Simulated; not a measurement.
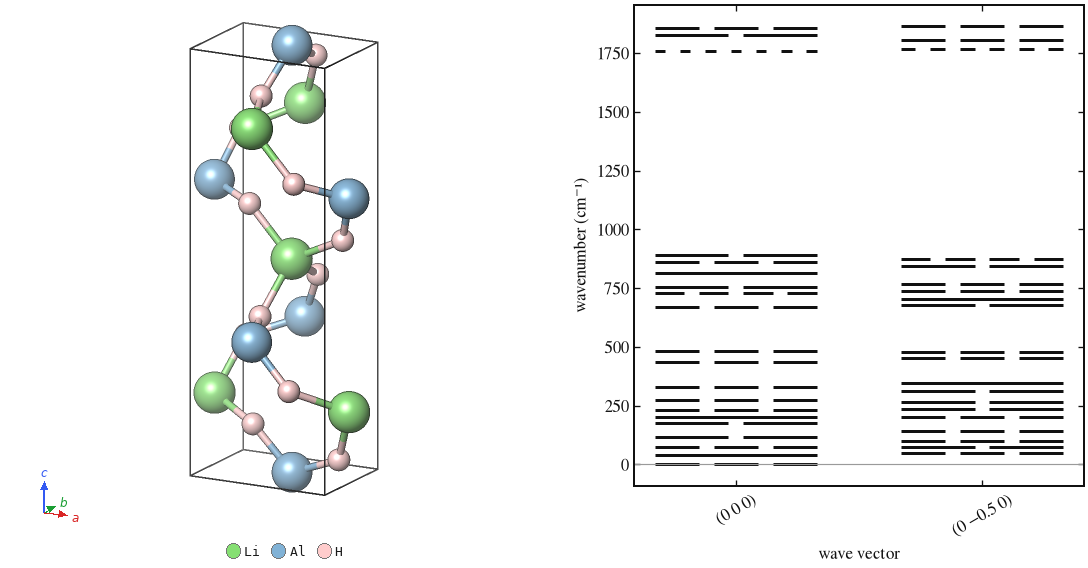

Caption: Phonon frequencies at several wave vectors (in fractions of the reciprocal vectors of the given cell) for LiAlH₄, space group P3_121 (No. 152) (cell built by us, not taken from a database). Imaginary frequencies are drawn as negative. The cell is drawn beside the plot.

No frequency is imaginary, so the structure is stable to these displacements at the wave vectors computed. The highest mode among the wave vectors computed lies at 1865.1 cm⁻¹, at (0 −0.5 0) (at the zone centre itself the field of polar modes is left out).

Calculation: harmonic phonon frequencies at the irreducible points of a q mesh with atoms at rest in the given cell, q in fractions of the reciprocal cell vectors, no long-range term at q = 0, imaginary frequencies are negative, the first points where there are many; plane waves with PAW datasets. Level: PBE, no spin polarisation.

- wave cutoff: 420 eV
- k mesh: 6×6×2
- occupations: fixed
- pressure: 0 GPa
- phonon method: linear response
- q mesh: 2×2×1

Starting cell:
```yaml
crystal:
  lattice:
    - [5.06978, 0.00000, 0.00000]
    - [-2.53489, 4.39056, 0.00000]
    - [0.00000, 0.00000, 11.29799]
  atoms:
    - { symbol: Li, position: [0.00000, 0.45920, 0.16667] }
    - { symbol: Li, position: [0.45920, 0.00000, 0.83333] }
    - { symbol: Li, position: [0.54080, 0.54080, 0.50000] }
    - { symbol: Al, position: [0.54284, 0.54284, 0.00000] }
    - { symbol: Al, position: [0.00000, 0.45716, 0.66667] }
    - { symbol: Al, position: [0.45716, 0.00000, 0.33333] }
    - { symbol: H, position: [0.87166, 0.59117, 0.04107] }
    - { symbol: H, position: [0.89950, 0.59305, 0.55609] }
    - { symbol: H, position: [0.30645, 0.40695, 0.11057] }
    - { symbol: H, position: [0.28049, 0.40883, 0.62560] }
    - { symbol: H, position: [0.69355, 0.10050, 0.22276] }
    - { symbol: H, position: [0.12834, 0.71951, 0.29227] }
    - { symbol: H, position: [0.40695, 0.30645, 0.88943] }
    - { symbol: H, position: [0.40883, 0.28049, 0.37440] }
    - { symbol: H, position: [0.59117, 0.87166, 0.95893] }
    - { symbol: H, position: [0.59305, 0.89950, 0.44391] }
    - { symbol: H, position: [0.10050, 0.69355, 0.77724] }
    - { symbol: H, position: [0.71951, 0.12834, 0.70773] }
```

Input file:
```
crystal:
  lattice:
    - [5.0697782159, 0.0, 0.0]
    - [-2.534889108, 4.3905567265, 0.0]
    - [0.0, 0.0, 11.2979897835]
  atoms:
    - { symbol: Li, position: [0.0, 0.4592006327, 0.1666666667] }
    - { symbol: Li, position: [0.4592006327, 0.0, 0.8333333333] }
    - { symbol: Li, position: [0.5407993673, 0.5407993673, 0.5] }
    - { symbol: Al, position: [0.5428410919, 0.5428410919, 0.0] }
    - { symbol: Al, position: [0.0, 0.4571589081, 0.6666666667] }
    - { symbol: Al, position: [0.4571589081, 0.0, 0.3333333333] }
    - { symbol: H, position: [0.8716565913, 0.5911686293, 0.0410678407] }
    - { symbol: H, position: [0.8994971908, 0.5930485428, 0.5560927188] }
    - { symbol: H, position: [0.306448648, 0.4069514572, 0.1105739479] }
    - { symbol: H, position: [0.2804879621, 0.4088313707, 0.625598826] }
    - { symbol: H, position: [0.693551352, 0.1005028092, 0.2227593854] }
    - { symbol: H, position: [0.1283434087, 0.7195120379, 0.2922654926] }
    - { symbol: H, position: [0.4069514572, 0.306448648, 0.8894260521] }
    - { symbol: H, position: [0.4088313707, 0.2804879621, 0.374401174] }
    - { symbol: H, position: [0.5911686293, 0.8716565913, 0.9589321593] }
    - { symbol: H, position: [0.5930485428, 0.8994971908, 0.4439072812] }
    - { symbol: H, position: [0.1005028092, 0.693551352, 0.7772406146] }
    - { symbol: H, position: [0.7195120379, 0.1283434087, 0.7077345074] }
basis:
  ecutwfc: 420
kpoints:
  mp_grid: { grid: [6, 6, 2] }
hamiltonian:
  xc: pbe
scf:
  occupations: { method: fixed }
output:
  eigenvalues: true
phonons:
  method: dfpt
  dielectric: true
  rigid_motions: translations
  qmesh: [2, 2, 1]
  temperatures: { t_max: 1000, t_step: 100 }
  qpath:
    path:
      - [[0.0, 0.0, 0.0], [0.5, 0.0, 0.0], [0.33333333, 0.33333333, 0.0], [0.0, 0.0, 0.0], [0.0, 0.0, 0.5], [0.5, 0.0, 0.5], [0.33333333, 0.33333333, 0.5], [0.0, 0.0, 0.5]]
      - [[0.5, 0.0, 0.5], [0.5, 0.0, 0.0]]
      - [[0.33333333, 0.33333333, 0.5], [0.33333333, 0.33333333, 0.0]]
    npoints: 8
```

Run as:
```bash
dft run input.yaml --threads 1 --pin off --max-ram 2560MiB --backend cpu --events-out ev --progress --plain --runs-dir out
```

The PBE phonon run behind this took 16 min on one thread of Arm Neoverse V1, with a peak memory of 1.4 GiB. The host was shared, and the program was a development build.
